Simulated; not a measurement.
Geometry relaxation of V

The run: geometry relaxation of V (Fm-3m, 1 atom in the cell). Method and program: DFT PBE, scalar-relativistic, plane waves, PAW, no spin polarisation.

The structure was made by a generator, so it may or may not be a known phase. Figures and captions count atoms from 1; the log counts them from 0 in places.

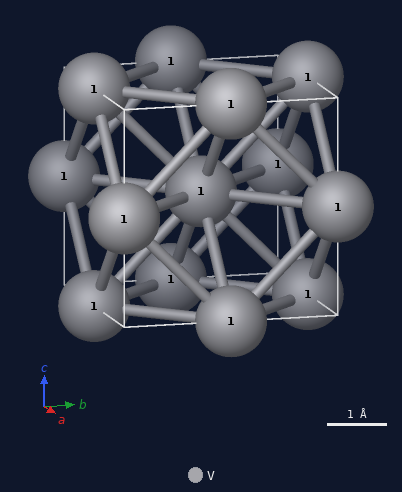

Figure 1. The structure as given in the input (ball-and-stick view of the cell 4 times as large as that of the calculation, set on its symmetry axes, seen slightly off an axis; atoms are numbered from 1 in the order of the input). Near neighbours in the crystal (not all of them lie inside the picture): V has 12 V at 2.70 Å.

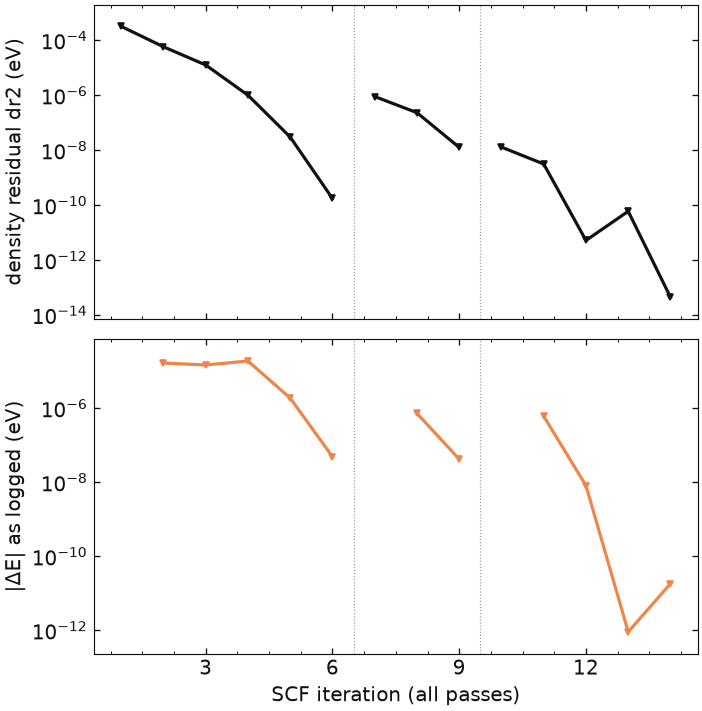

Figure 2. Convergence of the self-consistent field: density residual dr2 and size of the energy change against the SCF iteration. The dotted lines part the SCF passes of the relaxation: geometry steps, rejected trials and re-solves on a re-selected basis. The passes take 6, 3 and 5 iterations.

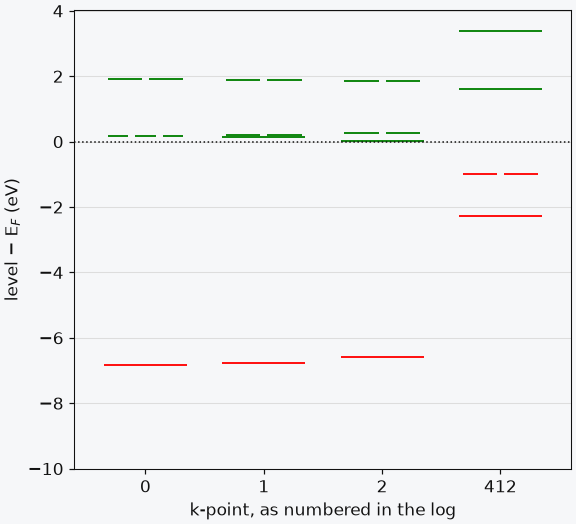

Figure 3. Kohn–Sham levels near the Fermi level (dotted) at the few k-points that the log prints; levels within 0.02 eV of each other stand side by side. The system is metallic on the full mesh.

The input and output of the run follow.

The input
```yaml
crystal:
  lattice:
    - [0.0, 1.907700135, 1.907700135]
    - [1.907700135, 0.0, 1.907700135]
    - [1.907700135, 1.907700135, 0.0]
  atoms:
    - { symbol: V, position: [0.5, 0.5, 0.5] }
basis:
  ecutwfc: 420
kpoints:
  mp_grid: { grid: [24, 24, 24] }
hamiltonian:
  xc: pbe
scf:
  occupations: { method: gaussian, width: 0.1 }
output:
  forces: true
  stress: true
  eigenvalues: true
relax:
  adjacent_minimum: "off"
  f_tol: 0.01
  max_steps: 80
  cell: { stress_tol: 0.05 }
```

Launch command:
```bash
dft run input.yaml --threads 1 --pin off --max-ram 2560MiB --backend cpu --events-out ev --progress --plain --runs-dir out
```

What the program printed
```
Engine: dft, aarch64-unknown-linux-gnu
Pseudopotentials: kind: paw
Pseudopotential: V, paw, valence charge 13, recommended cutoff 420 eV (normal), V.paw
Functional definition: PBE
  parameter kappa = 0.804
  parameter beta = 0.06672455060314922
  exchange = pbe_x(kappa = kappa, mu = beta*pi^2/3)
  correlation = pbe_c(beta = beta)
Crystal: 1 atoms, lattice volume = 13.885 Å³
Basis set: ecut = 420 eV, 283 PW (Γ), exchange–correlation on 40×40×40 points (8 copies of the dense FFT grid, shifted against one another)
Bands: 11, of which v1, the nominal top of the filled ones, is band 7 counted from 1 (6 counted from 0)
Symmetry: 48 space group operations
Space group: Fm-3m (ITA 225), of the structure as read, at distance tolerance 2.4e-5 Å
k-points: 413 of 13824
Non-local potential: V, projectors of the file, l = 0: 3, l = 1: 2, l = 2: 3, l = 3: 1
PAW form: soft (Blöchl's): semilocal exchange-correlation on the pseudo side does not see the compensation charge
PAW one-centre angular grid: V, 590 points (default); XC on 64 Gauss nodes
Initial density: superposition of atomic densities (neutral atoms: chi_scale 0, normalization atom), corrected by the library's trained network
Initial wavefunctions: pseudopotential atomic-orbital guess
Functional: x = pbe(κ = 0.804, μ = 0.2195149727645171), c = pbe(β = 0.06672455060314922)
SCF iter   1: F=—  HF=-2912.171943 eV  |F-HF|=—  |Δ(HF+E_count)|=         —  Δρ=1.99e-3  dr2=3.23e-4  ethr=1.77e-3  ⟨swp⟩=4.0  Hψ=22684  notcnv=0
preconditioner: auto → none  [metal: Δε(μ)=0.003 eV  Ē_g=6.404 eV  σ=0.100 eV  W_gap=0.02  n_scr=0 (ndim 8)  ℏωp=22.3 eV  f_vac=0.000  D(μ)=1.69/eV (n_scr^D=26)]
SCF iter   2: F=—  HF=-2912.171926 eV  |F-HF|=—  |Δ(HF+E_count)|=   1.66e-5  Δρ=1.05e-3  dr2=5.84e-5  ethr=2.49e-6  ⟨swp⟩=2.1  Hψ=9847  notcnv=0
SCF iter   3: F=—  HF=-2912.171941 eV  |F-HF|=—  |Δ(HF+E_count)|=   1.47e-5  Δρ=5.23e-4  dr2=1.27e-5  ethr=4.49e-7  ⟨swp⟩=3.0  Hψ=7227  notcnv=0
SCF iter   4: F=—  HF=-2912.171960 eV  |F-HF|=—  |Δ(HF+E_count)|=   1.88e-5  Δρ=1.54e-4  dr2=1.01e-6  ethr=9.74e-8  ⟨swp⟩=1.6  Hψ=5182  notcnv=0
iter 5 did not close the SCF: its close was put off for the readings that it lacked (scf_convergence_deferred on its scf_iter line)
SCF iter   5: F=-2912.171962 eV  HF=-2912.171962 eV  |F-HF|=4.49e-8  |Δ(HF+E_count)|=   1.88e-6  Δρ=2.57e-5  dr2=3.03e-8  ethr=7.76e-9  ⟨swp⟩=2.3  Hψ=5455  notcnv=0
SCF iter   6: F=-2912.171962 eV  HF=-2912.171962 eV  |F-HF|=2.82e-10  |Δ(HF+E_count)|=   4.91e-8  Δρ=2.06e-6  dr2=1.76e-10  ethr=2.33e-10  ⟨swp⟩=2.3  Hψ=14236  notcnv=0
SCF 1 converged in 6 iterations: F = -2912.171962 eV  dr2 = 1.76e-10
  greatest PAW one-centre occupation: 1.000 electrons in one spin orbital (limit 2), on the V atom at site 0 (counted from 0), in its partial waves of l = 0
relax step   1: F+E_penalty+E_count = -2912.17196179 eV  Δ(F+E_penalty+E_count) = +0.000e0 eV  max|allowed force component| = 0.000e0 eV/Å  Δτ_max = 0.0000 Å  P = +0.175 GPa  Ω = 13.885 Å³  (6 SCF iters, dr2 threshold 1.00e-7 eV, accepted)
Crystal: 1 atoms, lattice volume = 13.902 Å³
Initial density: handed on by an earlier stage of this run
Initial wavefunctions: those handed on with the density
iter 1 solved again at ethr=6.02e-9 eV; its pass at ethr=3.10e-3 eV (dr2=7.83e-7 eV) is discarded
SCF iter   1: F=—  HF=-2912.171961 eV  |F-HF|=—  |Δ(HF+E_count)|=         —  Δρ=8.30e-5  dr2=9.01e-7  ethr=6.02e-9  ⟨swp⟩=2.5  Hψ=29222  notcnv=0
preconditioner: auto → none  [metal: Δε(μ)=0.002 eV  Ē_g=6.392 eV  σ=0.100 eV  W_gap=0.01  n_scr=0 (ndim 8)  ℏωp=22.3 eV  f_vac=0.000  D(μ)=1.69/eV (n_scr^D=26)]
SCF iter   2: F=—  HF=-2912.171961 eV  |F-HF|=—  |Δ(HF+E_count)|=   7.26e-7  Δρ=5.48e-5  dr2=2.33e-7  ethr=6.02e-9  ⟨swp⟩=2.1  Hψ=7011  notcnv=0
SCF iter   3: F=-2912.171961 eV  HF=-2912.171961 eV  |F-HF|=2.42e-8  |Δ(HF+E_count)|=   4.21e-8  Δρ=1.69e-5  dr2=1.27e-8  ethr=5.91e-10  ⟨swp⟩=4.8  Hψ=19358  notcnv=0
SCF 2 converged in 3 iterations: F = -2912.171961 eV  dr2 = 1.27e-8
relax step   2: F+E_penalty+E_count = -2912.17196060 eV  Δ(F+E_penalty+E_count) = +1.186e-6 eV  max|allowed force component| = 0.000e0 eV/Å  Δτ_max = 0.0000 Å  P = -0.038 GPa  Ω = 13.902 Å³  energy of the carried Pulay correction = -8.347e-6 eV  (3 SCF iters, dr2 threshold 7.68e-8 eV, accepted)
Initial wavefunctions: pseudopotential atomic-orbital guess (no wavefunctions were taken with the density)
iter 1 solved again at ethr=1.45e-9 eV; its pass at ethr=3.10e-3 eV (dr2=1.88e-7 eV) is discarded
SCF iter   1: F=—  HF=-2912.171969 eV  |F-HF|=—  |Δ(HF+E_count)|=         —  Δρ=1.72e-5  dr2=1.30e-8  ethr=1.45e-9  ⟨swp⟩=2.8  Hψ=35317  notcnv=0
SCF iter   2: F=—  HF=-2912.171968 eV  |F-HF|=—  |Δ(HF+E_count)|=   6.08e-7  Δρ=8.58e-6  dr2=3.15e-9  ethr=1.00e-10  ⟨swp⟩=2.2  Hψ=5791  notcnv=0
SCF iter   3: F=—  HF=-2912.171968 eV  |F-HF|=—  |Δ(HF+E_count)|=   8.12e-9  Δρ=3.09e-7  dr2=5.20e-12  ethr=1.00e-12  ⟨swp⟩=3.8  Hψ=19427  notcnv=0
SCF iter   4: F=—  HF=-2912.171968 eV  |F-HF|=—  |Δ(HF+E_count)|=  9.09e-13  Δρ=7.44e-7  dr2=5.98e-11  ethr=1.00e-12  ⟨swp⟩=4.9  Hψ=15162  notcnv=0
SCF iter   5: F=-2912.171968 eV  HF=-2912.171968 eV  |F-HF|=9.09e-13  |Δ(HF+E_count)|=  1.82e-11  Δρ=2.79e-8  dr2=4.47e-14  ethr=1.00e-12  ⟨swp⟩=3.2  Hψ=16788  notcnv=0
SCF 3 converged in 5 iterations: F = -2912.171968 eV  dr2 = 4.47e-14
relax step   3: F+E_penalty+E_count = -2912.17196825 eV  Δ(F+E_penalty+E_count) = -7.653e-6 eV  max|allowed force component| = 0.000e0 eV/Å  Δτ_max = 0.0000 Å  P = -0.037 GPa  Ω = 13.902 Å³  stress off target by 3.70e-2 GPa  SCF on the basis re-selected at this cell (its energy is not comparable with the rows above)  (5 SCF iters)
basis re-selected at this cell: Δ(F+E_penalty+E_count) = -7.653e-6 eV, ΔP = +0.001 GPa vs the last step (what re-selecting the basis moved, of the pressure what is left beyond the Pulay correction that the steps carried, after the strain that the cell walked since its last selection, with what the two solves' SCF thresholds leave and, on support functions, any second-order correction that the steps lacked; it is no measure of the basis error at this ecutwfc). This SCF's stress stands 3.70e-2 GPa from its target on what of the cell is left free (relax.cell.stress_tol is 5.00e-2 GPa) and its largest allowed force component is 0.00e0 eV/Å (relax.f_tol is 1.00e-2 eV/Å): within both
SCF converged after 5 iterations
Free energy (F): -2912.171968 eV
Harris-Foulkes:  -2912.171968 eV  (|F-HF|=9.09e-13)
Internal energy: -2912.163501 eV  (E = F + TS)
E sigma→0 (E₀):  -2912.167735 eV
Entropy (-TS):   -0.008467 eV (-8.467 meV/atom)
Fermi energy:    16.237837 eV
--- Per-component energies (eV) ---
  E_band       = -152.320017
  E_kinetic    = 335.540618
  E_local      = -915.539463  (includes V_loc(G=0)·N_el)
  E_nonlocal   = -45.834884
  E_hartree    = 417.851098
  E_xc         = -130.252605
  E_vxc        = -165.103376  (∫ρ·V_xc dr)
  E_paw        = -1112.353643  (= ΣΔE_a)
  E_vpaw       = -197.085385  (= ΣTr[D̂ρ^β])
  E_aug_tail   = 0.000279  (compensation charges beyond the density's cutoff)
  E_ewald      = -1461.574902
  E_smearing   = -0.008467  (= −TS)
  E_closure    = 0.000000  (closes the sum)
  Σ components = -2912.171968   (vs F -2912.171968, Δ=0.00e0)
--- Forces (eV/Å), atoms counted from 1 ---
  atom   1  V      0.00000000    -0.00000000    -0.00000000
  max |Σ_I F_I| component: 3.37e-29 eV/Å
--- Stress (GPa, compression-positive) ---
       -0.036970       0.000000      -0.000000
        0.000000      -0.036970      -0.000000
       -0.000000      -0.000000      -0.036970
  P = ⅓ Tr σ = -0.0370 GPa (-0.370 kbar)
--- Band table (eV; the first three rows and the last of 413) ---
  k-point 0: bands = ["-47.8122", "-21.1656", "-21.1656", "-21.1656", "9.4084", "16.4060", "16.4060", "16.4060", "18.1481", "18.1481", "33.9132"]
  k-point 1: bands = ["-47.8094", "-21.1799", "-21.1674", "-21.1674", "9.4730", "16.3708", "16.4290", "16.4290", "18.1340", "18.1340", "33.9523"]
  k-point 2: bands = ["-47.8014", "-21.2219", "-21.1726", "-21.1726", "9.6644", "16.2711", "16.4932", "16.4932", "18.0978", "18.0978", "34.0315"]
  k-point 412: bands = ["-47.5963", "-21.6900", "-21.6900", "-21.4631", "13.9482", "15.2320", "15.2320", "17.8437", "19.6158", "25.5687", "25.5687"]
--- Relaxed structure (2 steps of the walk, 2 accepted, 1 SCFs on fresh bases) ---
  F+E_penalty+E_count = -2912.17196825 eV   max|allowed force component| = 0.000e0 eV/Å   (the final SCF, on the basis selected at the relaxed cell)
  cell:  # Å, volume = 13.9021 Å³
    - [-1.6559959106910668e-34, 1.9084628556669243, 1.9084628556669243]
    - [1.9084628556669243, -9.55382256167923e-35, 1.9084628556669243]
    - [1.9084628556669243, 1.9084628556669243, -7.643058049343386e-35]
  atoms:
    - { symbol: V, position: [0.5, 0.5, 0.5] }
```

Trajectory as extended XYZ (Å, eV, eV/Å), 3 frames, from step=1 to step=3
```
1
Lattice="0.0000 1.9077 1.9077 1.9077 0.0000 1.9077 1.9077 1.9077 0.0000" Properties=species:S:1:pos:R:3:forces:R:3 step=1 energy=-2912.17196 pressure_GPa=0.18
V     1.9077    1.9077    1.9077    0.0000   0.0000   0.0000
1
Lattice="0.0000 1.9085 1.9085 1.9085 0.0000 1.9085 1.9085 1.9085 0.0000" Properties=species:S:1:pos:R:3:forces:R:3 step=2 energy=-2912.17196 pressure_GPa=-0.04
V     1.9085    1.9085    1.9085    0.0000   0.0000   0.0000
1
Lattice="0.0000 1.9085 1.9085 1.9085 0.0000 1.9085 1.9085 1.9085 0.0000" Properties=species:S:1:pos:R:3:forces:R:3 step=3 energy=-2912.17197 pressure_GPa=-0.04
V     1.9085    1.9085    1.9085    0.0000   0.0000   0.0000
```

Results in brief

- outcome: converged
- space group (tolerance 0.01 Å): Fm-3m (225)
- electrons treated: 13
- free energy: −2912.1720 eV
- Fermi energy: 16.238 eV
- gap on the k-point mesh: none (metallic)
- pressure: −0.04 GPa
- final volume: 13.90 Å³
- largest force (length of the vector) at the end: under 0.001 eV/Å
- final cell: a = 2.699 Å, b = 2.699 Å, c = 2.699 Å, α = 60.00°, β = 60.00°, γ = 60.00°
- hardware: 1 thread of Arm Neoverse V2, 24 GiB of memory available, shared host
- wall time: 10 s
- peak memory: 0.36 GiB

Notes

The run has no spin polarisation, so a magnetic state may lie lower.
